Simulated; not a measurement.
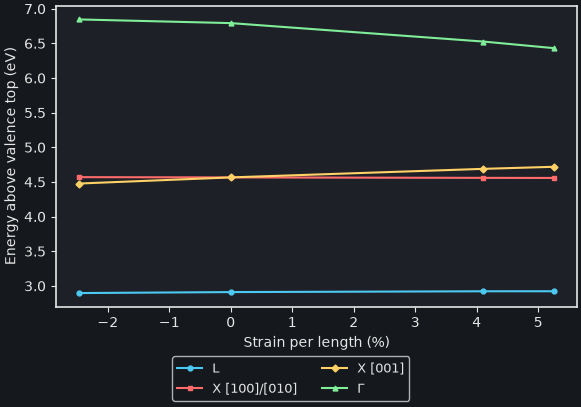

Lowest conduction level at each named k point, counted from the valence-band top at L.

System: rocksalt RbH, space group Fm-3m, 2 atoms in the primitive cell, relaxed with r2SCAN; unstrained, cubic a = 6.004 Å. The cell is strained along z with the other two lengths held; symmetry fixes the atoms. Points keep the names of the unstrained cell; those that the strain makes unlike carry their directions on the cubic axes x, y, z. Level of theory: PBE, built-in PAW set, no spin polarisation, no spin-orbit coupling, 8×8×8 k mesh, 420 eV cutoff, Fermi-Dirac smearing of 0.02 eV.

Question: How does the strain split the X points of the conduction band?

Answer: Unstrained, the X points are equivalent. At +5.25 % the lowest conduction level is 4.56 eV at X [100]/[010] and 4.72 eV at X [001] above the valence top, a splitting of 0.16 eV, or 31 meV for each 1 % of strain on average.

Question: Which of these conduction levels is lowest, and does that change?

Answer: The lowest is the one at L, over the whole range, so among these points the gap stays direct.

The values:
| strain | L (eV) | X [100]/[010] (eV) | X [001] (eV) | Γ (eV) |
| --- | --- | --- | --- | --- |
| −2.46 % | 2.90 | 4.57 | 4.48 | 6.85 |
| 0 % | 2.91 | 4.57 | 4.57 | 6.79 |
| +4.11 % | 2.92 | 4.56 | 4.69 | 6.53 |
| +5.25 % | 2.92 | 4.56 | 4.72 | 6.43 |

LDA, GGA and most meta-GGA functionals understate gaps.

Time and hardware: 4 timed runs behind this (PBE single point; inputs of 2 atoms) took 1.4 to 2.4 s of wall time each, on 2 to 4 threads of AMD EPYC 7R43 (Zen 3) or Arm Neoverse N1 (where recorded). Launch command of the longest: `dft run input.yaml --threads 4 --pin off --max-ram 3686MiB --backend cpu --events-out ev --progress --plain --runs-dir out`. Some hosts were shared, so the times are rough. The program was a development build.
